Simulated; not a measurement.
## Two runs on NiF2

System: NiF2 (6 atoms in the cell).
Method of run A: DFT with PBE, PAW plane waves, Ueff = 5.91 eV on Ni d, spin-polarised.

The structure is a cell in which some sites were substituted by a generator. Text and figures count atoms from 1; the logs count them from 0 in places.

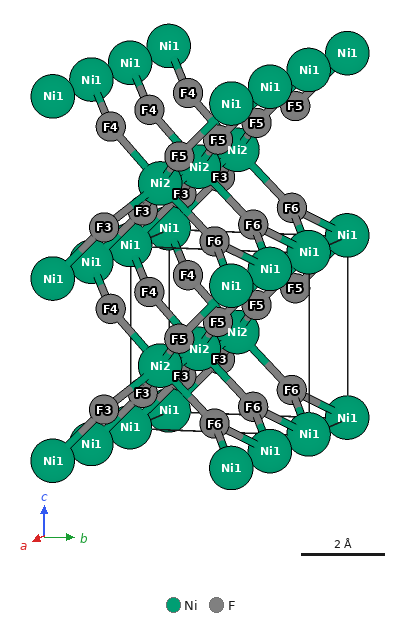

Figure 1. The structure as given in the input (ball-and-stick view of the cell of the calculation, set on other vectors, repeated 3 × 1 × 2, seen slightly off an axis; atoms are numbered from 1 in the order of the input).

Input file, run A:
```yaml
crystal:
  lattice:
    - [4.41913, -0.039201, 0.007464]
    - [-0.038774, 4.4733, -0.007406]
    - [-0.365902, -0.002086, 3.340104]
  atoms:
    - { symbol: Ni, position: [0.998353, 0.007731, 0.009285], spin: 1.7 }
    - { symbol: Ni, position: [0.493171, 0.50373, 0.515837], spin: -1.7 }
    - { symbol: F, position: [0.291569, 0.302339, 0.035797] }
    - { symbol: F, position: [0.201848, 0.797897, 0.449317] }
    - { symbol: F, position: [0.695217, 0.700283, 0.954653] }
    - { symbol: F, position: [0.804315, 0.200955, 0.546081] }
kpoints:
  mp_grid: { grid: [4, 4, 5], shift: [0.5, 0.5, 0.0] }
magnetization:
  spin_polarized: true
scf:
  occupations: { method: fermi_dirac }
hamiltonian:
  pseudopotentials: { kind: paw }
  xc: pbe
  hubbard: { projectors: atomic, sites: [{ species: Ni, l: d, u_eff: 5.91 }] }
basis:
  ecutwfc: 420
output:
  forces: true
  stress: true
  eigenvalues: true
```

Launched with:
```bash
dft run input.yaml --threads 1 --pin off --max-ram 2560MiB --backend cpu --events-out ev --progress --plain --runs-dir out
```

Hardware: 1 thread of Intel Xeon (Sapphire Rapids), 64 GiB of memory available, shared host.

Output, shortened to warnings, some set-up lines, iterations and results (run A):
```
Basis set: ecut = 420 eV, 1303 PW (Γ), exchange–correlation on 60×60×48 points (8 copies of the dense FFT grid, shifted against one another)
Symmetry: 1 space group operations
k-points: 40 of 80 (time reversal used)
Initial density: superposition of atomic densities (chi_scale 0.1, normalization cell, long waves kept (reshape's long-wave potential 0.01 eV rms))
[...]
SCF iter   1: F=—  HF=-14937.904208 eV  |F-HF|=—  |Δ(HF+E_count)|=         —  Δρ=3.24e-1 (↑3.24e-1 ↓3.24e-1)  dr2=1.80e2  dr2_m=1.07e1  M=0.036 μB ∫|m|=0.310 μB  β_m=0.30  …
SCF iter   2: F=—  HF=-14906.769853 eV  |F-HF|=—  |Δ(HF+E_count)|=    3.11e1  Δρ=7.02e-2 (↑7.02e-2 ↓6.93e-2)  dr2=7.81e0  dr2_m=6.51e-1  M=-0.049 μB ∫|m|=1.689 μB  β_m=0.30  …
SCF iter   3: F=—  HF=-14905.503020 eV  |F-HF|=—  |Δ(HF+E_count)|=    1.27e0  Δρ=4.36e-2 (↑4.34e-2 ↓4.36e-2)  dr2=2.61e0  dr2_m=1.79e-1  M=-0.094 μB ∫|m|=2.157 μB  β_m=0.30  …
SCF iter   4: F=—  HF=-14905.452234 eV  |F-HF|=—  |Δ(HF+E_count)|=   5.08e-2  Δρ=5.00e-2 (↑5.00e-2 ↓4.81e-2)  dr2=5.56e-1  dr2_m=1.15e0  M=-0.050 μB ∫|m|=3.053 μB  β_m=1.00  …
SCF iter   5: F=—  HF=-14906.554691 eV  |F-HF|=—  |Δ(HF+E_count)|=    1.10e0  Δρ=3.49e-2 (↑3.21e-2 ↓3.49e-2)  dr2=5.91e-1  dr2_m=3.51e-1  M=-0.001 μB ∫|m|=3.569 μB  β_m=1.00  …
[... 23 lines ...]
SCF iter   2: F=—  HF=-14909.232507 eV  |F-HF|=—  |Δ(HF+E_count)|=   3.60e-7  Δρ=3.28e-5 (↑2.28e-5 ↓3.28e-5)  dr2=7.94e-7  dr2_m=1.17e-7  M=-0.000 μB ∫|m|=3.828 μB  …
SCF iter   3: F=-14909.232507 eV  HF=-14909.232507 eV  |F-HF|=2.32e-8  |Δ(HF+E_count)|=   4.00e-7  Δρ=4.29e-6 (↑4.29e-6 ↓3.76e-6)  dr2=2.27e-8  dr2_m=4.14e-10  M=-0.000 μB …
SCF iter   1: F=—  HF=-14909.232507 eV  |F-HF|=—  |Δ(HF+E_count)|=         —  Δρ=3.71e-6 (↑3.61e-6 ↓3.71e-6)  dr2=1.52e-8  dr2_m=1.07e-9  M=-0.000 μB ∫|m|=3.828 μB  …
SCF iter   2: F=—  HF=-14908.197095 eV  |F-HF|=—  |Δ(HF+E_count)|=    1.04e0  Δρ=2.14e-2 (↑1.93e-2 ↓2.14e-2)  dr2=5.24e-1  dr2_m=4.93e-2  M=-0.000 μB ∫|m|=1.833 μB  …
SCF iter   3: F=—  HF=-14908.147205 eV  |F-HF|=—  |Δ(HF+E_count)|=   4.99e-2  Δρ=1.77e-3 (↑1.77e-3 ↓1.36e-3)  dr2=1.38e-3  dr2_m=8.83e-4  M=0.000 μB ∫|m|=1.825 μB  …
an SCF towards the filling of the open d shells in which the orbitals that avoid the neighbouring atoms hold both spins ahead of the others, with the run's symmetry operations kept, reached no lower state that the run goes on to. This is no proof of a minimum
SCF converged after 26 iterations
an eigenvalue changed by more than its tolerance at an iteration that met the thresholds in force, so the SCF went on 2 times, its first undamped step at iteration 25: the last check found none over its tolerance
Magnetization: -0.0000 μB (32.0000 up, 32.0000 down)
Absolute magnetization: 3.8306 μB (∫|ρ↑−ρ↓|, with the PAW one-centre terms)
Spin contamination: 1.9777 ħ² per cell (⟨S²⟩ above its minimum at these occupations)
Per-site moments (μB) at R_I (Å): [(1.6689196576698089, 0.7537597142947945), (-1.6808166085927652, 0.7640913618552718), (-0.011680172610738332, 0.7537597142947945), (0.01175912085597196, 0.7648186243767409), (-0.01925425089185963, 0.7640913618552718), (0.021627457920088324, 0.7878943886328337)]
Free energy (F): -14909.232507 eV
Harris-Foulkes:  -14909.232507 eV  (|F-HF|=1.26e-8)
Internal energy: -14909.232507 eV  (E = F + TS)
E sigma→0 (E₀):  -14909.232507 eV
Fermi energy:    7.910582 eV
--- Per-component energies (eV) ---
  E_band       = -1086.508658
  E_kinetic    = 1375.167208
  E_local      = -11221.802937  (includes V_loc(G=0)·N_el)
  E_nonlocal   = 1581.959025
  E_hartree    = 4580.545980
  E_xc         = -481.801146
  E_vxc        = -618.402158  (∫ρ·V_xc dr)
  E_hubbard    = 1.602122  (on-site DFT+U / exact-exchange correction)
  E_vhub       = -45.862548  (the Hubbard potential's part of the band-sum identity)
  E_paw        = -4066.522126  (= ΣΔE_a)
  E_vpaw       = -1318.680152  (= ΣTr[D̂ρ^β])
  E_aug_tail   = 0.008968  (compensation charges beyond the density's cutoff)
  E_ewald      = -6678.389601
  E_smearing   = -0.000000  (= −TS)
  E_closure    = -0.000000  (closes the sum)
  Σ components = -14909.232507   (vs F -14909.232507, Δ=0.00e0)
--- Forces (eV/Å), atoms counted from 1 ---
  atom   1  Ni    -0.70427187    -0.68618862    -0.08174753
  atom   2  Ni     0.24256084    -1.13450961    -0.82013868
  atom   3  F      1.25862614     1.06009429    -0.47933947
  atom   4  F     -0.69584342     0.62936823     0.97965458
  atom   5  F     -0.03774568     0.08120551     1.50813482
  atom   6  F     -0.06332730     0.05002846    -1.10656423
  max |Σ_I F_I| component: 1.75e-6 eV/Å
--- Stress (GPa, compression-positive) ---
       18.526930       2.592973      10.464233
        2.593025      20.598414       0.202533
       10.463956       0.202691      10.268059
  P = ⅓ Tr σ = 16.4645 GPa (164.645 kbar)
Occupation matrices written to [file]
```

Run B used a changed input.

The two runs side by side:

| quantity | run A | run B |
| --- | --- | --- |
| outcome | converged | converged |
| free energy per atom (eV) | −2484.8721 | −2485.6294 |
| gap on the mesh (eV) | 4.04 | – |
| net moment of the cell (μB) | 0.00 | 0.00 |
| absolute moment of the cell (μB) | 3.83 | 3.78 |
| pressure (GPa) | 16.46 | 13.88 |
| largest force (eV/Å) | 1.714 | 1.626 |
| irreducible k-points | 40 | 40 |
| plane waves at Γ | 1303 | 1303 |
| wall time (shared host) | 2.2 min | 67 s |

Which change of the input explains these differences?

The change (lines with − go, lines with + come):
```diff
-  hubbard: { projectors: atomic, sites: [{ species: Ni, l: d, u_eff: 5.91 }] }
+  hubbard: { sites: [{ species: Ni, l: d, u_eff: 3.0 }], double_counting: amf }
```

The total energies belong to different models, so their difference says nothing on which is more stable or more accurate. The pressure goes from 16.46 to 13.88 GPa. The largest force goes from 1.714 to 1.626 eV/Å. On the same kind of shared host run B took about 0.51 times as long.

Output, shortened to warnings, some set-up lines, iterations and results (run B):
```
Basis set: ecut = 420 eV, 1303 PW (Γ), exchange–correlation on 60×60×48 points (8 copies of the dense FFT grid, shifted against one another)
Symmetry: 1 space group operations
k-points: 40 of 80 (time reversal used)
Initial density: superposition of atomic densities (chi_scale 0.1, normalization cell, long waves kept (reshape's long-wave potential 0.01 eV rms))
[...]
SCF iter   1: F=—  HF=-14942.269342 eV  |F-HF|=—  |Δ(HF+E_count)|=         —  Δρ=3.23e-1 (↑3.23e-1 ↓3.23e-1)  dr2=1.78e2  dr2_m=1.05e1  M=0.029 μB ∫|m|=0.307 μB  β_m=0.30  …
SCF iter   2: F=—  HF=-14912.730505 eV  |F-HF|=—  |Δ(HF+E_count)|=    2.95e1  Δρ=8.29e-2 (↑8.29e-2 ↓8.27e-2)  dr2=4.34e0  dr2_m=1.57e0  M=-0.080 μB ∫|m|=1.132 μB  β_m=0.30  …
SCF iter   3: F=—  HF=-14911.844916 eV  |F-HF|=—  |Δ(HF+E_count)|=   8.86e-1  Δρ=6.02e-2 (↑6.02e-2 ↓5.74e-2)  dr2=2.86e0  dr2_m=7.78e-1  M=-0.112 μB ∫|m|=1.151 μB  β_m=0.30  …
SCF iter   4: F=—  HF=-14911.696291 eV  |F-HF|=—  |Δ(HF+E_count)|=   1.49e-1  Δρ=7.43e-2 (↑7.43e-2 ↓3.38e-2)  dr2=1.89e0  dr2_m=1.02e0  M=-0.153 μB ∫|m|=2.523 μB  β_m=1.00  …
SCF iter   5: F=—  HF=-14912.066535 eV  |F-HF|=—  |Δ(HF+E_count)|=   3.70e-1  Δρ=6.40e-2 (↑4.80e-2 ↓6.40e-2)  dr2=1.14e0  dr2_m=8.67e-1  M=-0.030 μB ∫|m|=3.358 μB  β_m=1.00  …
[... 15 lines ...]
SCF iter  21: F=-14913.776212 eV  HF=-14913.776212 eV  |F-HF|=3.27e-9  |Δ(HF+E_count)|=   1.42e-7  Δρ=4.93e-6 (↑4.52e-6 ↓4.93e-6)  dr2=2.61e-8  dr2_m=3.39e-9  M=-0.000 μB …
SCF 1 converged in 21 iterations: F = -14913.776212 eV  dr2 = 2.61e-8
SCF iter   1: F=—  HF=-14913.776212 eV  |F-HF|=—  |Δ(HF+E_count)|=         —  Δρ=4.93e-6 (↑4.52e-6 ↓4.93e-6)  dr2=2.61e-8  dr2_m=3.39e-9  M=-0.000 μB ∫|m|=3.776 μB  …
SCF iter   2: F=—  HF=-14913.758872 eV  |F-HF|=—  |Δ(HF+E_count)|=   1.73e-2  Δρ=9.28e-3 (↑4.96e-3 ↓9.28e-3)  dr2=6.72e-2  dr2_m=8.02e-3  M=-2.000 μB ∫|m|=2.814 μB  …
SCF iter   3: F=—  HF=-14913.744121 eV  |F-HF|=—  |Δ(HF+E_count)|=   1.48e-2  Δρ=2.14e-3 (↑2.14e-3 ↓1.20e-3)  dr2=2.39e-3  dr2_m=6.28e-4  M=-2.000 μB ∫|m|=2.812 μB  …
an SCF towards the filling of the open d shells in which the orbitals that avoid the neighbouring atoms hold both spins ahead of the others, with the run's symmetry operations kept, reached no lower state that the run goes on to. This is no proof of a minimum
SCF converged after 21 iterations
Magnetization: -0.0000 μB (32.0000 up, 32.0000 down)
Absolute magnetization: 3.7786 μB (∫|ρ↑−ρ↓|, with the PAW one-centre terms)
Spin contamination: 1.9521 ħ² per cell (⟨S²⟩ above its minimum at these occupations)
Per-site moments (μB) at R_I (Å): [(1.6319566522080762, 0.7537597142947945), (-1.6434235377095892, 0.7640913618552718), (-0.018307859101367605, 0.7537597142947945), (0.016884988823892534, 0.7648186243767409), (-0.025504517941527863, 0.7640913618552718), (0.02836677225623731, 0.7878943886328337)]
Free energy (F): -14913.776212 eV
Harris-Foulkes:  -14913.776212 eV  (|F-HF|=3.27e-9)
Internal energy: -14913.776204 eV  (E = F + TS)
E sigma→0 (E₀):  -14913.776208 eV
Entropy (-TS):   -0.000008 eV (-0.001 meV/atom)
Fermi energy:    8.204997 eV
--- Per-component energies (eV) ---
  E_band       = -1045.734032
  E_kinetic    = 1375.489997
  E_local      = -11223.198936  (includes V_loc(G=0)·N_el)
  E_nonlocal   = 1581.897594
  E_hartree    = 4581.876434
  E_xc         = -481.762512
  E_vxc        = -618.359555  (∫ρ·V_xc dr)
  E_hubbard    = -2.764355  (on-site DFT+U / exact-exchange correction)
  E_vhub       = -5.528709  (the Hubbard potential's part of the band-sum identity)
  E_paw        = -4066.933792  (= ΣΔE_a)
  E_vpaw       = -1319.794063  (= ΣTr[D̂ρ^β])
  E_aug_tail   = 0.008965  (compensation charges beyond the density's cutoff)
  E_ewald      = -6678.389601
  E_smearing   = -0.000008  (= −TS)
  E_closure    = -0.000000  (closes the sum)
  Σ components = -14913.776212   (vs F -14913.776212, Δ=0.00e0)
DFT+U double counting: amf (around mean field; hamiltonian.hubbard.double_counting)
--- Forces (eV/Å), atoms counted from 1 ---
  atom   1  Ni    -0.66953069    -0.66496061    -0.06307242
  atom   2  Ni     0.22939598    -1.07298173    -0.76625038
  atom   3  F      1.19445311     1.00277750    -0.45995490
  atom   4  F     -0.65961315     0.59876778     0.92172086
  atom   5  F     -0.02838069     0.08795821     1.42236510
  atom   6  F     -0.06630497     0.04842438    -1.05480966
  max |Σ_I F_I| component: 1.96e-5 eV/Å
--- Stress (GPa, compression-positive) ---
       16.253700       2.483803      10.047312
        2.483733      18.154573       0.218746
       10.047373       0.218512       7.231681
  P = ⅓ Tr σ = 13.8800 GPa (138.800 kbar)
Occupation matrices written to [file]
```
